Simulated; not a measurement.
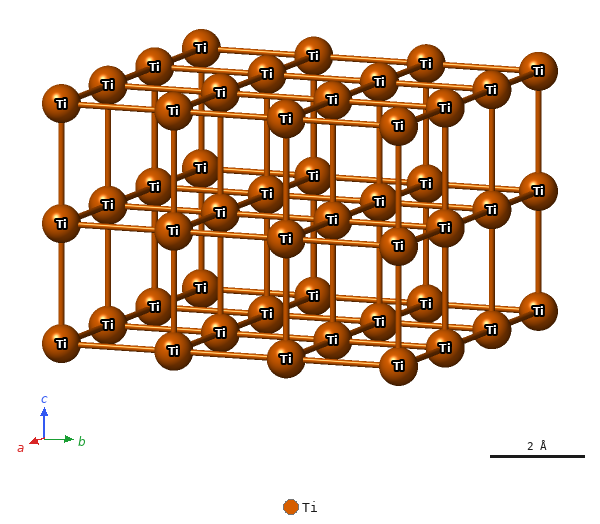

Figure 1. The structure as given in the input (ball-and-stick view of the cell of the calculation, repeated 3 × 3 × 2, seen slightly off an axis). An atom can appear more than once, as a periodic image. Near neighbours in the periodic cell (some may lie outside the picture): Ti has 6 Ti at 2.60 Å.

# Run report: Ti, band-structure calculation

Ti (1 atom in the cell), computed with DFT, PBEsol, PAW with the program's default frozen-core files, scalar-relativistic, no spin polarisation.

It belongs to a series of runs on one base structure; here: volume scaled by 1, PAW files.

### Input file
```yaml
crystal:
  lattice:
    - [2.5958144861, 0.0, 0.0]
    - [0.0, 2.5958144861, 0.0]
    - [0.0, 0.0, 2.5958144861]
  atoms:
    - { symbol: Ti, position: [0.0, 0.0, 0.0] }
kpoints:
  mp_grid: { grid: [14, 14, 14] }
  band_path:
    path:
      - [0.0, 0.0, 0.0]
      - [0.0, 0.5, 0.0]
      - [0.5, 0.5, 0.0]
      - [0.0, 0.0, 0.0]
      - [0.5, 0.5, 0.5]
      - [0.0, 0.5, 0.0]
      - [0.5, 0.5, 0.5]
      - [0.5, 0.5, 0.0]
    npoints: 8
scf:
  occupations: { method: fermi_dirac, width: 0.08 }
hamiltonian:
  xc: pbesol
  pseudopotentials: { kind: paw }
output:
  forces: true
  stress: true
  eigenvalues: true
  populations: true
  dos: { projected: true, de: 0.2, e_range: [-14, 8] }
  write_density: true
  write_potential: true
  elf: true
  volumetric_format: npy
```

Launched with:
```bash
dft run input.yaml --threads 1 --pin off --max-ram 2048MiB --backend cpu --events-out ev --progress --plain --runs-dir out
```

### What the program printed
```
Engine: dft, aarch64-unknown-linux-gnu
Pseudopotentials: kind: paw
Pseudopotential: Ti, paw, valence charge 12, recommended cutoff 420 eV (normal), Ti.paw
Functional definition: PBEsol
  exchange = pbesol_x
  correlation = pbesol_c
Crystal: 1 atoms, lattice volume = 17.491 Å³
Basis set: ecut = 420 eV, 341 PW (Γ), exchange–correlation on 36×36×36 points (8 copies of the dense FFT grid, shifted against one another)
Bands: 10, of which v1, the nominal top of the filled ones, is band 6 counted from 1 (5 counted from 0)
Symmetry: 48 space group operations
Space group: Pm-3m (ITA 221), of the structure as read, at distance tolerance 2.6e-5 Å
k-points: 120 of 2744
Non-local potential: Ti, projectors of the file, l = 0: 3, l = 1: 2, l = 2: 3, l = 3: 1
PAW form: soft (Blöchl's): semilocal exchange-correlation on the pseudo side does not see the compensation charge
PAW frozen core: Ti, regenerated for the run's functional, and the local potential with it (the file was generated under x = pbe(κ = 0.804, μ = 0.2195149727645171), c = pbe(β = 0.06672455060314922))
PAW one-centre angular grid: Ti, 590 points (default); XC on 64 Gauss nodes
Initial density: superposition of atomic densities (neutral atoms: chi_scale 0, normalization atom), corrected by the library's trained network
Initial wavefunctions: pseudopotential atomic-orbital guess
Functional: x = pbesol(κ = 0.804, μ = 0.12345679012345678), c = pbesol(β = 0.046)
SCF iter   1: F=—  HF=-2473.078013 eV  |F-HF|=—  |Δ(HF+E_count)|=         —  Δρ=4.55e-3  dr2=3.13e-3  ethr=1.77e-3  ⟨swp⟩=4.6  Hψ=6571  notcnv=0
preconditioner: auto → none  [metal: Δε(μ)=0.041 eV  Ē_g=4.206 eV  σ=0.080 eV  W_gap=0.13  n_scr=6 (ndim 8)  ℏωp=17.8 eV  f_vac=0.000  D(μ)=2.23/eV (n_scr^D=26)  sad-step TF]
SCF iter   2: F=—  HF=-2473.077367 eV  |F-HF|=—  |Δ(HF+E_count)|=   6.46e-4  Δρ=2.87e-3  dr2=1.34e-3  ethr=2.61e-5  ⟨swp⟩=1.0  Hψ=2160  notcnv=0
SCF iter   3: F=—  HF=-2473.077011 eV  |F-HF|=—  |Δ(HF+E_count)|=   3.55e-4  Δρ=2.24e-4  dr2=3.05e-6  ethr=1.12e-5  ⟨swp⟩=1.9  Hψ=1361  notcnv=0
SCF iter   4: F=—  HF=-2473.076988 eV  |F-HF|=—  |Δ(HF+E_count)|=   2.29e-5  Δρ=1.96e-4  dr2=6.27e-6  ethr=2.55e-8  ⟨swp⟩=2.0  Hψ=2008  notcnv=0
iter 5 did not close the SCF: its close was put off for the readings that it lacked (scf_convergence_deferred on its scf_iter line)
SCF iter   5: F=-2473.076986 eV  HF=-2473.076986 eV  |F-HF|=1.19e-8  |Δ(HF+E_count)|=   2.15e-6  Δρ=1.86e-5  dr2=3.43e-8  ethr=2.55e-8  ⟨swp⟩=2.1  Hψ=1868  notcnv=0
SCF iter   6: F=-2473.076986 eV  HF=-2473.076986 eV  |F-HF|=4.96e-11  |Δ(HF+E_count)|=   4.67e-9  Δρ=1.93e-6  dr2=3.62e-10  ethr=2.85e-10  ⟨swp⟩=4.6  Hψ=5576  notcnv=0
SCF 1 converged in 6 iterations: F = -2473.076986 eV  dr2 = 3.62e-10
  greatest PAW one-centre occupation: 0.999 electrons in one spin orbital (limit 2), on the Ti atom at site 0 (counted from 0), in its partial waves of l = 0
```

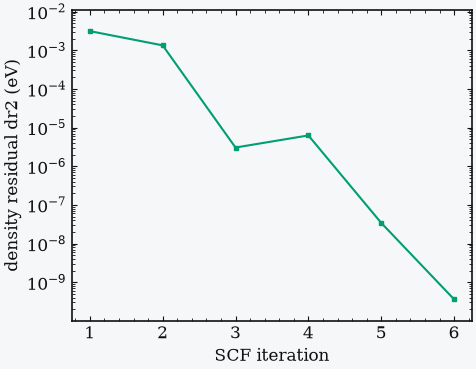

Figure 2. Convergence of the self-consistent field: density residual dr2 against the SCF iteration. The residual comes down, with one marked jump up, by a factor of about 2, at step 4.

```
NSCF: frozen V_eff on 57 k-points
SCF converged after 6 iterations
Free energy (F): -2473.076986 eV
Harris-Foulkes:  -2473.076986 eV  (|F-HF|=4.96e-11)
Internal energy: -2473.031232 eV  (E = F + TS)
E sigma→0 (E₀):  -2473.054109 eV
Entropy (-TS):   -0.045754 eV (-45.754 meV/atom)
Fermi energy:    12.931830 eV
--- Per-component energies (eV) ---
  E_band       = -157.405091
  E_kinetic    = 274.846011
  E_local      = -862.135961  (includes V_loc(G=0)·N_el)
  E_nonlocal   = 11.673009
  E_hartree    = 356.275468
  E_xc         = -96.680504
  E_vxc        = -121.504301  (∫ρ·V_xc dr)
  E_paw        = -1023.925396  (= ΣΔE_a)
  E_vpaw       = -172.834478  (= ΣTr[D̂ρ^β])
  E_aug_tail   = 0.000113  (compensation charges beyond the density's cutoff)
  E_ewald      = -1133.223356
  E_core_change = 0.139384  (= ΣΔE_core)
  E_smearing   = -0.045754  (= −TS)
  E_closure    = -0.000000  (closes the sum)
  Σ components = -2473.076986   (vs F -2473.076986, Δ=0.00e0)
--- Forces (eV/Å), atoms counted from 1 ---
  atom   1  Ti    -0.00000000    -0.00000000     0.00000000
  max |Σ_I F_I| component: 8.22e-33 eV/Å
--- Stress (GPa, compression-positive) ---
        0.013002       0.000000      -0.000000
        0.000000       0.013002       0.000000
        0.000000       0.000000       0.013002
  P = ⅓ Tr σ = 0.0130 GPa (0.130 kbar)
--- Band table (eV; the first three rows and the last of 120) ---
  k-point 0: bands = ["-43.3078", "-19.1290", "-19.1290", "-19.1290", "7.1490", "11.5513", "11.5513", "17.0884", "17.0884", "17.0884"]
  k-point 1: bands = ["-43.3003", "-19.1819", "-19.1245", "-19.1245", "7.2870", "11.5859", "11.6553", "16.9667", "16.9667", "17.0973"]
  k-point 2: bands = ["-43.2792", "-19.3285", "-19.1118", "-19.1118", "7.6848", "11.6845", "11.9480", "16.6425", "16.6425", "17.1225"]
  k-point 119: bands = ["-42.8680", "-19.8494", "-19.8494", "-19.8494", "11.6333", "11.6333", "11.6333", "18.4333", "18.4333", "22.0413"]
--- Löwdin populations: 1 site ---
  site symbol       q [e]
     0     Ti     11.8739
  spilling = 0.010510 (of n_electrons = 12.000000)
```

### File dos.tsv
```
# E-E_F[eV]	g_bin_mean(E)[states/eV]	N(E)
# format = dft-dos/2
# fermi_ev = 12.931830
# fermi_mp_grid = 14 14 14
# fermi_mp_shift = 0 0 0
# tetrahedron_fermi_ev = 12.947008
# g_bin_mean(E): the states in a bin one row spacing wide, centred on E, divided by that spacing. States that the method places at a single energy (under output.dos.method: tetrahedron, those of a tetrahedron whose four corners have one energy) are counted whole in the row whose bin holds that energy (on the edge of two bins, in the lower row). The sum of g_bin_mean over a run of rows, times the row spacing, is the number of states from half a spacing under the first of them to half a spacing over the last (a plain sum, not the trapezoid rule).
-14.000000	0.000000e0	8.000000e0
-13.800000	0.000000e0	8.000000e0
-13.600000	0.000000e0	8.000000e0
-13.400000	0.000000e0	8.000000e0
-13.200000	0.000000e0	8.000000e0
-13.000000	0.000000e0	8.000000e0
-12.800000	0.000000e0	8.000000e0
-12.600000	0.000000e0	8.000000e0
-12.400000	0.000000e0	8.000000e0
-12.200000	0.000000e0	8.000000e0
-12.000000	0.000000e0	8.000000e0
-11.800000	0.000000e0	8.000000e0
-11.600000	0.000000e0	8.000000e0
-11.400000	0.000000e0	8.000000e0
-11.200000	0.000000e0	8.000000e0
-11.000000	0.000000e0	8.000000e0
-10.800000	0.000000e0	8.000000e0
-10.600000	0.000000e0	8.000000e0
-10.400000	0.000000e0	8.000000e0
-10.200000	0.000000e0	8.000000e0
-10.000000	0.000000e0	8.000000e0
-9.800000	0.000000e0	8.000000e0
-9.600000	0.000000e0	8.000000e0
-9.400000	0.000000e0	8.000000e0
-9.200000	0.000000e0	8.000000e0
-9.000000	0.000000e0	8.000000e0
-8.800000	0.000000e0	8.000000e0
-8.600000	0.000000e0	8.000000e0
-8.400000	0.000000e0	8.000000e0
-8.200000	0.000000e0	8.000000e0
-8.000000	0.000000e0	8.000000e0
-7.800000	0.000000e0	8.000000e0
-7.600000	0.000000e0	8.000000e0
-7.400000	0.000000e0	8.000000e0
-7.200000	0.000000e0	8.000000e0
-7.000000	0.000000e0	8.000000e0
-6.800000	0.000000e0	8.000000e0
-6.600000	0.000000e0	8.000000e0
-6.400000	0.000000e0	8.000000e0
-6.200000	0.000000e0	8.000000e0
-6.000000	0.000000e0	8.000000e0
-5.800000	1.057483e-3	8.000000e0
-5.600000	3.007869e-2	8.002212e0
-5.400000	5.034266e-2	8.010810e0
-5.200000	7.145483e-2	8.022996e0
-5.000000	8.379154e-2	8.038623e0
-4.800000	9.864119e-2	8.056830e0
-4.600000	1.148762e-1	8.078144e0
-4.400000	1.289347e-1	8.102596e0
-4.200000	1.432390e-1	8.129793e0
-4.000000	1.606633e-1	8.160074e0
-3.800000	1.798385e-1	8.194136e0
-3.600000	1.983684e-1	8.231915e0
-3.400000	2.223542e-1	8.273838e0
-3.200000	2.492104e-1	8.320951e0
-3.000000	2.812088e-1	8.373631e0
-2.800000	4.522711e-1	8.438741e0
-2.600000	7.196644e-1	8.558143e0
-2.400000	1.093212e0	8.733946e0
-2.200000	1.429879e0	8.998253e0
-2.000000	1.466985e0	9.285731e0
-1.800000	1.633058e0	9.589514e0
-1.600000	8.912512e-1	9.871209e0
-1.400000	2.909355e-1	9.974713e0
-1.200000	3.457700e-1	1.002553e1
-1.000000	5.951652e-1	1.011928e1
-0.800000	1.129870e0	1.028344e1
-0.600000	2.458250e0	1.059580e1
-0.400000	2.035308e0	1.112443e1
-0.200000	2.096075e0	1.151069e1
0.000000	2.358173e0	1.196303e1
0.200000	2.109120e0	1.240265e1
0.400000	1.818437e0	1.283409e1
0.600000	1.319287e0	1.312000e1
0.800000	8.724406e-1	1.334629e1
1.000000	6.412329e-1	1.349352e1
1.200000	6.970239e-1	1.361955e1
1.400000	9.035688e-1	1.377494e1
1.600000	1.809171e0	1.403030e1
1.800000	1.408294e0	1.437548e1
2.000000	1.506018e0	1.466388e1
2.200000	1.841658e0	1.500236e1
2.400000	1.685448e0	1.536048e1
2.600000	1.395805e0	1.566999e1
2.800000	1.821445e0	1.594996e1
3.000000	2.920700e0	1.646494e1
3.200000	2.569028e0	1.701575e1
3.400000	2.054650e0	1.748447e1
3.600000	1.692224e0	1.784233e1
3.800000	1.808500e0	1.819104e1
4.000000	1.731324e0	1.855612e1
4.200000	1.174943e0	1.886213e1
4.400000	6.009473e-1	1.902012e1
4.600000	5.507047e-1	1.913423e1
4.800000	5.252261e-1	1.924111e1
5.000000	5.117622e-1	1.934621e1
5.200000	4.227769e-1	1.944082e1
5.400000	3.080324e-1	1.951418e1
5.600000	2.250344e-1	1.956510e1
5.800000	1.994919e-1	1.960754e1
6.000000	1.791097e-1	1.964514e1
6.200000	1.645068e-1	1.967947e1
6.400000	1.510045e-1	1.971099e1
6.600000	1.386123e-1	1.973993e1
6.800000	1.270378e-1	1.976648e1
7.000000	1.160558e-1	1.979076e1
7.200000	1.067765e-1	1.981301e1
7.400000	9.845459e-2	1.983351e1
7.600000	9.079434e-2	1.985242e1
7.800000	8.362378e-2	1.986985e1
8.000000	7.696804e-2	1.988589e1
```

### File populations.tsv
```
# site	symbol	l	j	q
# orbitals = lowdin
# n_electrons = 12.000000
# spilling = 0.010510
0	Ti	0_3S	-	1.906000
0	Ti	0_4S	-	0.862917
0	Ti	1_3P	-	5.971802
0	Ti	2_3D	-	3.133155
```

### File rho_z.tsv
```
# z_ang	rho[e/angstrom^3]
# format = dft-planar-average/11
# lattice	2.595814486	0.000000000	0.000000000
# lattice	0.000000000	2.595814486	0.000000000
# lattice	0.000000000	0.000000000	2.595814486
# sites	1
# site	22	0.000000000	0.000000000	0.000000000
0.000000	1.686986e0
0.144212	1.579077e0
0.288424	1.286090e0
0.432636	9.029779e-1
0.576848	5.580325e-1
0.721060	3.343237e-1
0.865271	2.284085e-1
1.009483	1.872904e-1
1.153695	1.712330e-1
1.297907	1.671767e-1
1.442119	1.712330e-1
1.586331	1.872904e-1
1.730543	2.284085e-1
1.874755	3.343237e-1
2.018967	5.580325e-1
2.163179	9.029779e-1
2.307391	1.286090e0
2.451603	1.579077e0
```

### File v_z.tsv
```
# z_ang	v_es[eV]	v_tot[eV]
# format = dft-planar-average/11
# xc	pbesol
# density_cutoff_ev	1680
# datasets	Ti=:simpson_from_first_knot:soft:shift=-797321
# lattice	2.595814486	0.000000000	0.000000000
# lattice	0.000000000	2.595814486	0.000000000
# lattice	0.000000000	0.000000000	2.595814486
# sites	1
# site	22	0.000000000	0.000000000	0.000000000
0.000000	-1.238675e0	-1.490836e1
0.144212	-8.636315e-1	-1.435888e1
0.288424	2.914801e-1	-1.269129e1
0.432636	2.254349e0	-9.945020e0
0.576848	4.924175e0	-6.339346e0
0.721060	7.939877e0	-2.420407e0
0.865271	1.074000e1	1.059707e0
1.009483	1.269966e1	3.370197e0
1.153695	1.369509e1	4.480192e0
1.297907	1.401115e1	4.827219e0
1.442119	1.369509e1	4.480192e0
1.586331	1.269966e1	3.370197e0
1.730543	1.074000e1	1.059707e0
1.874755	7.939877e0	-2.420407e0
2.018967	4.924175e0	-6.339346e0
2.163179	2.254349e0	-9.945020e0
2.307391	2.914801e-1	-1.269129e1
2.451603	-8.636315e-1	-1.435888e1
```

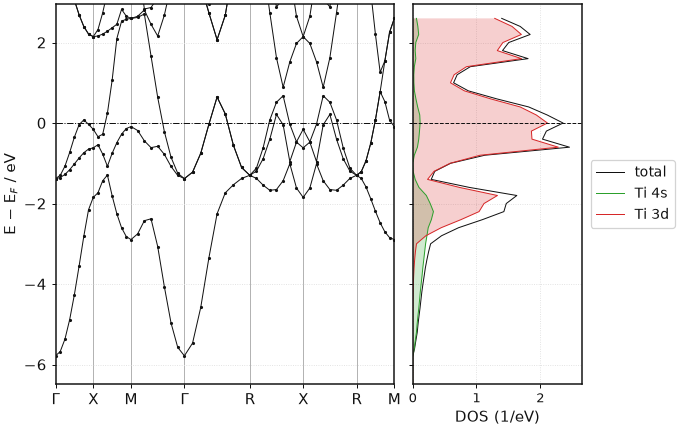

Figure 3. Band structure along Γ–X–M–Γ–R–X–R–M and density of states (projected on Löwdin-orthogonalised atomic shells), with energies from the Fermi level. Bands cross the Fermi level: a metal at this level of theory.

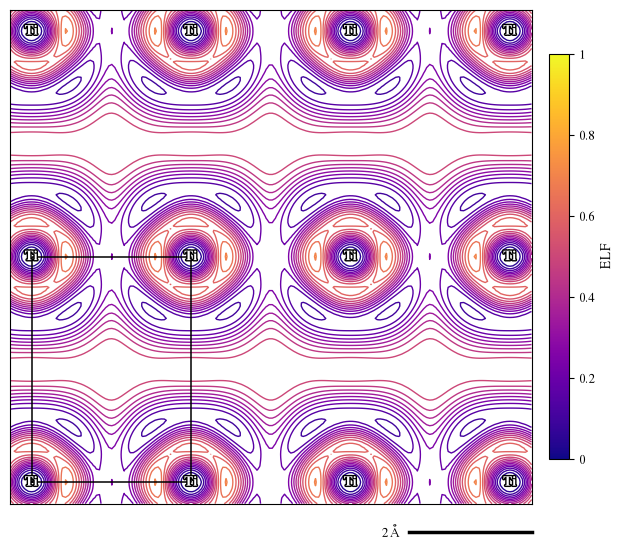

Figure 4. Electron localisation function on the (011) plane of the conventional cell. Ti–Ti (2.60 Å): the ELF is about 0.25 at the midpoint; no localised pair between them. The strong features right at Ti lie inside the PAW spheres (semicore, d or f shells) and say nothing about bonding. The plotted fields are those of the smooth pseudo-waves, so they aren't physical inside the PAW spheres.

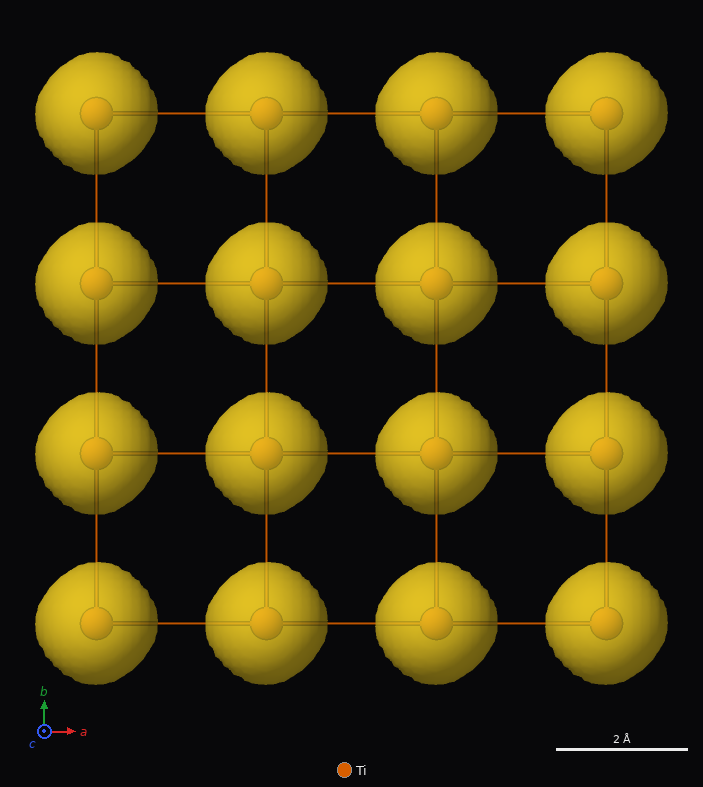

Figure 5. Isosurface of the valence electron density at 0.6 e/Å³ (yellow), seen along the c axis. Sticks mark near contacts. The outline is the cell set on symmetry axes. At this value the density breaks into separate islands; it holds about 75 % of the electrons treated as valence (semicore included). It is pinched off along the Ti–Ti (2.60 Å) contacts. On the grid the lowest density along these lines, outside the cores, is 0.28 e/Å³ (Ti–Ti, 2.60 Å).

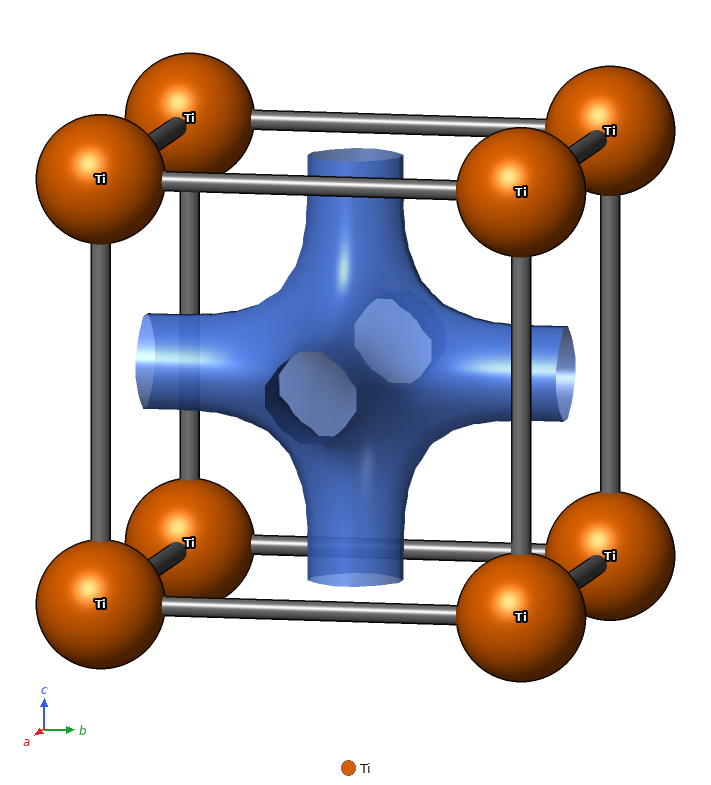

Figure 6. Isosurface of the electron localisation function at 0.45 (blue), seen slightly off an axis. Core shells and regions of very low density are left out. Sticks mark near contacts. The outline is the cell set on symmetry axes. The ELF exceeds this value in one network that runs through the whole crystal, counted in one cell of 1 atoms. Profiles from the grid: Ti–Ti (2.60 Å): the ELF is about 0.25 at the midpoint (no localised pair between them).

### Key numbers

| quantity | value |
| --- | --- |
| outcome | converged |
| space group (tolerance 0.01 Å) | Pm-3m (221) |
| electrons treated | 12 |
| free energy | −2473.0770 eV |
| Fermi energy | 12.932 eV |
| pressure | 0.01 GPa |
| electronic character | metal |
| largest force (length of the vector) | under 0.001 eV/Å |
| hardware | 1 thread of Arm Neoverse V1, 112 GiB of memory available, shared host |
| wall time | 2.5 s |
| peak memory | 0.28 GiB |
